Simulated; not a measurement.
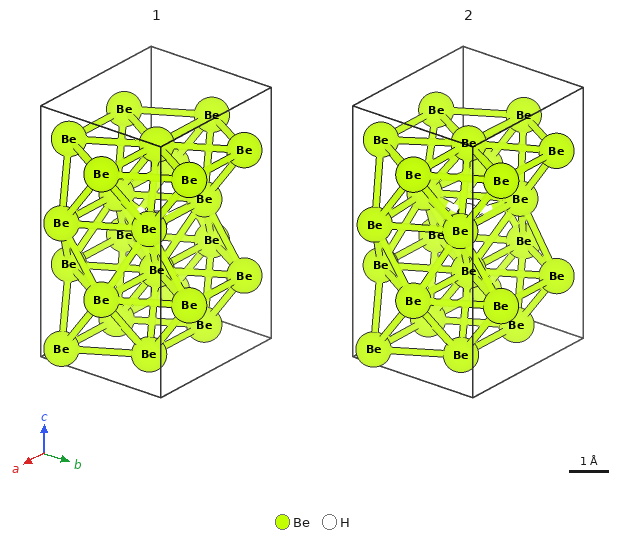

Two geometries of a defect cell of composition Be$_{16}$H, drawn at one scale. One is the start of a relaxation, the other its converged end. A ball-and-stick model of the cell of the calculation (origin shifted), seen from a free direction.

These are results of DFT PBE-D3(BJ), scalar-relativistic, plane waves, PAW, not measurements. Set-up: plane-wave cutoff 420 eV; k-point mesh 5 × 6 × 4; occupations gaussian; smearing width 0.05 eV; no spin polarisation; atoms relaxed in a fixed cell; force threshold 0.03 eV/Å; at most 60 steps.

> Which of the two is the end point?

Structure 2 is the relaxed one. It is an interstitial H in hcp Be. The run was meant to prepare an end point of a later path (interstitial hop) calculation, from a guessed geometry; whether the relaxed structure still is that end point isn't judged here. The energy falls by 0.346 eV per cell of the calculation in 4 accepted moves (5 points after the start). Largest force component: 1.5 eV/Å at the start, 0.015 eV/Å at the end. 1 step only repeated the SCF at the same geometry. The atom that moves furthest is the H atom (0.23 Å roughly along +c). Largest moves by element: H 0.23 Å, Be 0.14 Å. The lattice vectors keep their values. Some distances before and after: Be–H 1.353 → 1.604 Å, Be–Be 2.290 → 2.505 Å, Be–Be 2.290 → 2.085 Å, Be–Be 2.229 → 2.346 Å. Bond angles that change, for instance: Be–H–Be 110.6° → 98.5°, Be–H–Be 108.3° → 98.1°, Be–H–Be 108.3° → 117.5°. Cost: 65 s on 2 threads of Arm Neoverse V1, with other jobs on the host, peak memory 0.51 GiB.

Limits of the set-up: the periodic images lie only 4.0 Å apart, so the values are limited by the cell's size.
